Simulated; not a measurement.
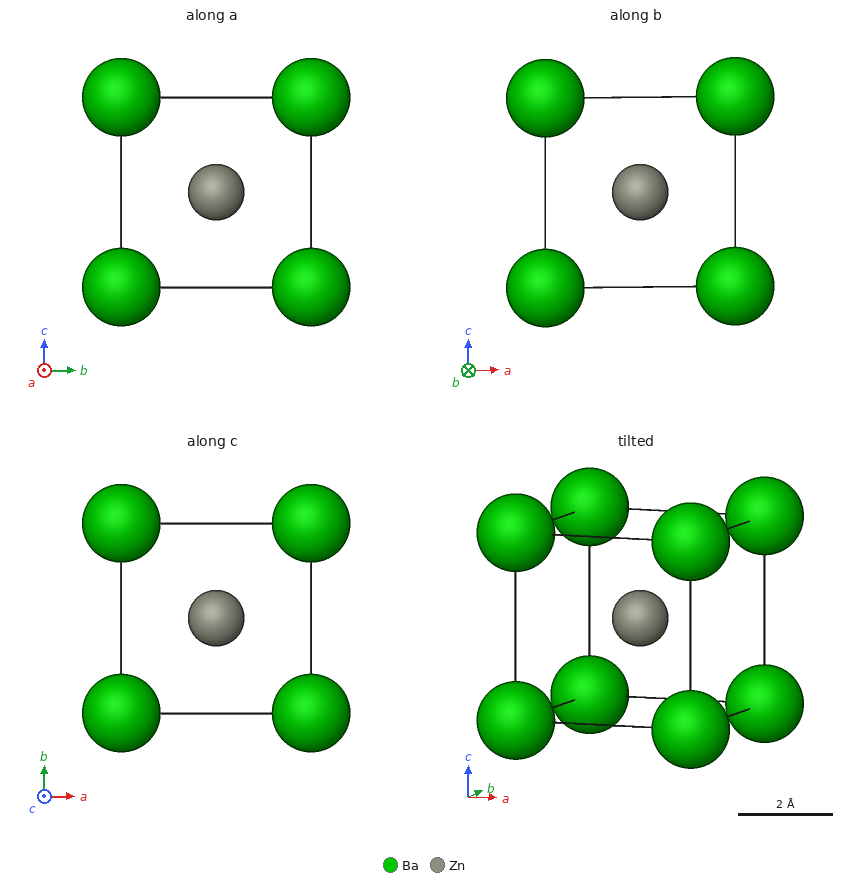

Crystal structure, spheres-only style, seen along the a axis, along the b axis, along the c axis and slightly off an axis. The outline marks the unit cell.

Lattice parameters: a = 4.073 Å, b = 4.073 Å, c = 4.073 Å, α = 90.00°, β = 89.43°, γ = 90.00°. Put a along x and b in the xy plane.

Record the structure as a POSCAR file.

Answer.
```
Ba Zn
1.0
     4.073    0.000    0.000
     0.000    4.073    0.000
     0.041    0.000    4.072
Ba Zn
1 1
Direct
  0.0000 0.0000 0.0000
  0.5000 0.5000 0.5000
```

The structure comes from a structure type filled with these elements by a generator (whether the compound takes this form wasn't checked). The cell was then strained or its atoms displaced on purpose. A calculation with the program used it as input.

Cost: the r2SCAN single point behind this (2 atoms in its input) needed 8.6 s on 2 threads of Arm Neoverse V2, with a peak memory of 0.53 GiB. The host was shared, and the program was a development build.
